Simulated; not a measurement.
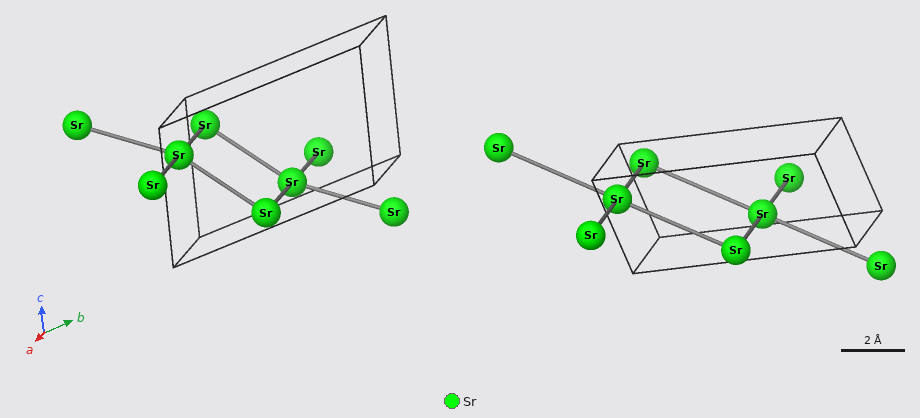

Two geometries of a crystal of Sr (built on the random type) (coarse preliminary run), drawn at one scale. One is the start of a relaxation, the other its converged end. Style: ball-and-stick. Shown: the cell of the calculation, slightly off an axis.

Level of theory: DFT PBE, scalar-relativistic, plane waves, PAW. Set-up: plane-wave cutoff 420 eV; k-point mesh 6 × 4 × 4; occupations gaussian; smearing width 0.1 eV; no spin polarisation; cell and atoms relaxed; force threshold 0.04 eV/Å; at most 70 steps.

Question: Which geometry has the lower energy?

Answer: The right one is the relaxed one. Case: random cell without symmetry. Over 9 accepted moves (10 points after the start) the energy falls by 1.403 eV per cell of the calculation. Largest force component: 0.28 eV/Å at the start, 0.0044 eV/Å at the end. The pressure goes from 0.36 to 0.07 GPa. The SCF was repeated once at an unchanged geometry on a basis and grid sized afresh for the cell, which shifted the energy by 1.9 meV per cell of the calculation at most. The largest moves relative to the cell, 0.18 Å, are those of Sr atoms. The volume changes by −17.7 %, with a 4.120 → 4.220 Å (+2.4 %), b 6.961 → 7.180 Å (+3.2 %), c 5.614 → 4.204 Å (−25.1 %), α 74.4° → 102.7°, β 66.3° → 62.4°, γ 102.1° → 103.0°. Among the contacts that change: Sr–Sr 6.028 → 4.371 Å, Sr–Sr 5.773 → 4.210 Å, Sr–Sr 5.614 → 4.204 Å, Sr–Sr 5.471 → 4.365 Å. Bond angles that change, for instance: Sr–Sr–Sr 162.4° → 179.7°. The space group, which depends on the tolerance, stays P-1 (No. 2). The run took roughly 50 core-seconds on a shared host.
